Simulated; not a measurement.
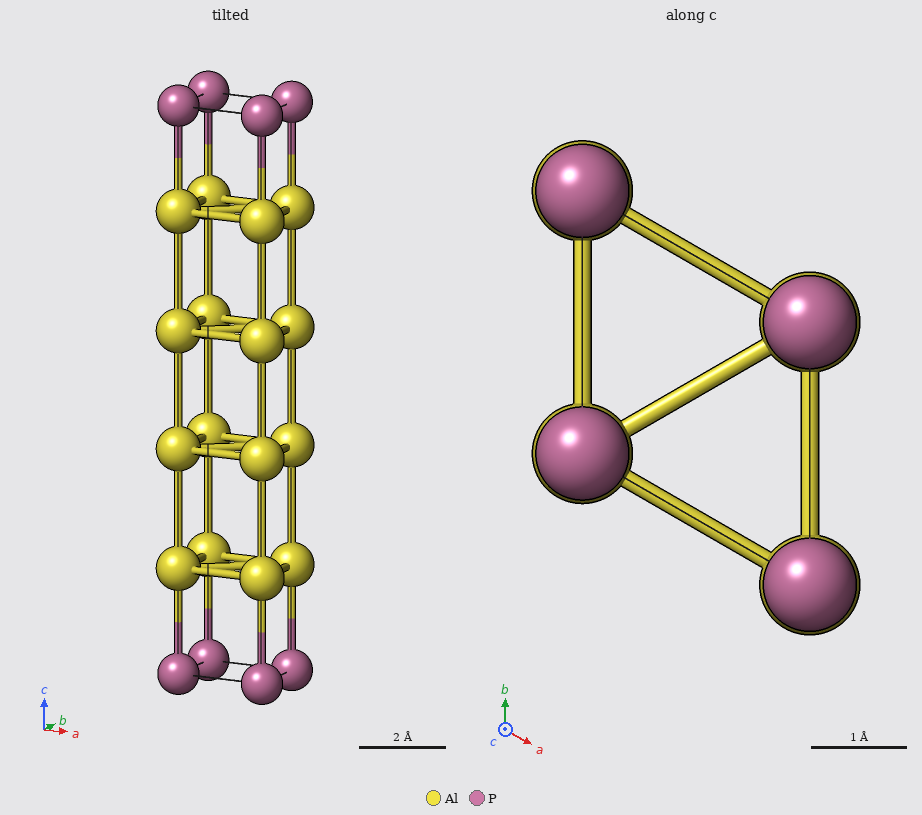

Crystal structure, ball-and-stick style, seen slightly off an axis and along the c axis. The lines enclose the conventional unit cell; boundary atoms appear with their images. Cell: a = 2.76 Å, b = 2.76 Å, c = 13.46 Å, α = 90.00°, β = 90.00°, γ = 120.00°.

The structure comes from a random cell made by a generator, so it need not be a real form of the compound. Earlier steps of the study may have refined or changed the cell and positions. It went into a calculation with the program.

Q: Describe the arrangement of the atoms.

A: The stoichiometry is Al$_{4}$P. Its lattice is primitive hexagonal, its space group P6/mmm (No. 191). Atoms per cell: 5 (4 Al, 1 P). The coordination shell of P holds two Al in a linear arrangement at about 2.5 Å. Al takes two kinds of site: 2e with eight Al at about 2.8 Å; 2e with seven Al and one P (about 2.8 Å to Al, 2.5 Å to P). The bonds build a three-dimensional framework.

Results below were computed with DFT PBE, scalar-relativistic, plane waves, PAW; the settings were a basis cut at 420 eV, an 18×18×4 k-point grid, Gaussian smearing of 0.1 eV, no spin polarisation.

Q: What is the electronic character?

A: No gap: in this calculation bands cross the Fermi level.

Q: How are the electrons shared out in a Bader analysis?

A: Al -0.01 to +0.36 e; P -0.72 e.

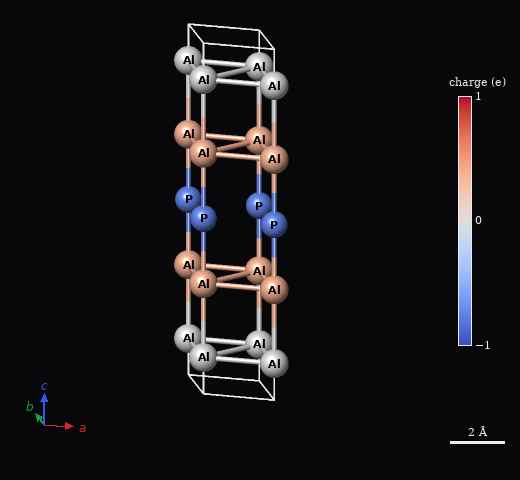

The atoms coloured by those charges. The run's cell of 5 atoms is drawn, so axes and origin can differ from the first picture.

Q: Can this geometry be taken as optimised?

A: Yes. All forces vanish to within 0.01 eV/Å. The pressure is 0.0 GPa, close to zero.

Run time: the PBE single point behind this (5 atoms in its input) took 46 s of wall time on one thread of Arm Neoverse V2, with a peak memory of 0.45 GiB. The command was `dft run input.yaml --threads 1 --pin off --max-ram 2560MiB --backend cpu --events-out ev --progress --plain --runs-dir out`. The host was shared, and the program was a development build.
